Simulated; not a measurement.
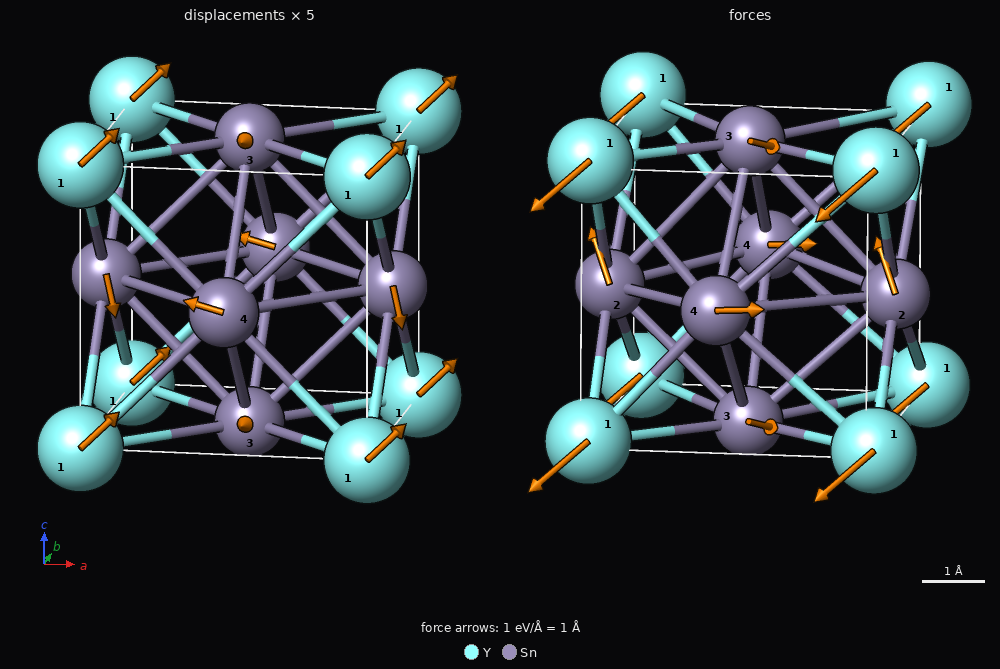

Left: crystalline YSn₃ (built on the AuCu3 type), with orange arrows for the displacements applied to it (without the part that the change of the cell carries along). Right: the displaced structure with the computed forces. Besides, the cell is strained by +0.4 % along [2 2 1], −0.9 % along [1 −2 1], −1.5 % along [2 0 −3] (volume −2.0 %). Style: ball-and-stick. Shown: the cell of the calculation, slightly off an axis.

Method: DFT PBE, scalar-relativistic, plane waves, PAW. (plane-wave cutoff 420 eV; k-point mesh 8 × 8 × 8; occupations gaussian; smearing width 0.05 eV; no spin polarisation)

Where do the forces point?

Atoms are displaced by up to 0.19 Å (root mean square over those that move 0.15 Å) relative to the cell: Sn2 0.15 Å roughly along [1 0 −3], Y1 0.19 Å along [1 1 1]. No relaxation follows. Energy change: +76.1 meV per atom. The pressure goes from 0.0 to 2.7 GPa. The principal stresses (compression positive) are 3.4 GPa along [0 1 1], 2.5 GPa along [3 1 −1], 2.2 GPa along [2 −3 3]. The largest force is 1.4 eV/Å, on Y1, along [−1 −1 −1]. The forces mostly point back along the displacements (cosine −0.94). Near-neighbour distances before and after: Sn–Y 3.341 → 3.061 to 3.589 Å, Sn–Sn 3.341 → 3.157 to 3.469 Å. The space group (tolerance 0.01 Å) goes from Pm-3m (No. 221) to P1 (No. 1).

Cost: of two timed runs behind this (PBE single point; inputs of 4 atoms), the shorter needed 3.3 s of wall time and the longer 36 s, on 2 threads of Arm Neoverse V1. Launch command: `dft run input.yaml --threads 2 --pin off --max-ram 2662MiB --backend cpu --events-out ev --progress --plain --runs-dir out`. The hosts were shared, and the program was a development build.
